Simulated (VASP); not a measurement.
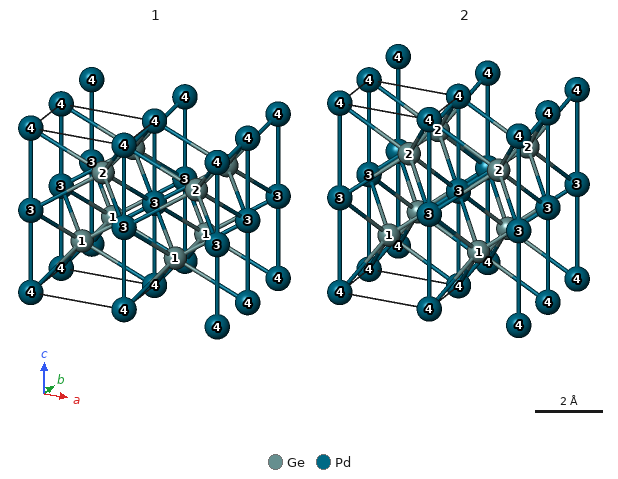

Two geometries of crystalline GePd (a generated structure, set up in P6_3/mmc), drawn at one scale. One is the start of a relaxation, the other its converged end. Style: ball-and-stick. Shown: the cell of the calculation, repeated 2 × 2 × 1 with one cell outlined, slightly off an axis.

Computed with Kohn-Sham DFT of a periodic cell, PBE, VASP PAW PBE potentials, recommended in VASP 6.6.1. (plane-wave cutoff 520 eV; k-point mesh 6 × 6 × 4; occupations gaussian; smearing width 0.15 eV; no spin polarisation)

Q: Which of the two is the end point?

A: Structure 2 is the relaxed one. The run lets cell and atoms move. Over 16 geometry steps the energy falls by 110 meV per atom. All forces vanish by symmetry, so only the cell relaxes. The pressure goes from 11.14 to 0.31 GPa. No atom moves by more than 0.005 Å relative to the cell. Cell: a = b 3.870 → 3.714 Å (−4.0 %), c 5.030 → 5.795 Å (+15.2 %). Volume +6.1 %. Some distances before and after: Pd3–Pd4 2.515 → 2.897 Å, Ge1–Pd3 2.564 → 2.588 Å. Among the angles between lasting bonds that change: Pd3–Ge1–Pd4 58.7° → 68.1°, Pd3–Ge1–Pd3 98.0° → 91.7°, Pd3–Ge1–Pd4 128.3° → 131.1°. The space group stays P6_3/mmc (No. 194). It ran on 2 threads of Intel(R) Xeon(R) Platinum 8488C (Sapphire Rapids), with other jobs on the host.

Run time: the PBE cell relaxation behind this (4 atoms in its input) needed 84 s of wall time on 2 MPI ranks of Intel Xeon Platinum 8488C (Sapphire Rapids). The command was `mpirun -np 2 vasp_std > vasp.out`. The machine was shared with other jobs, which can slow a run.
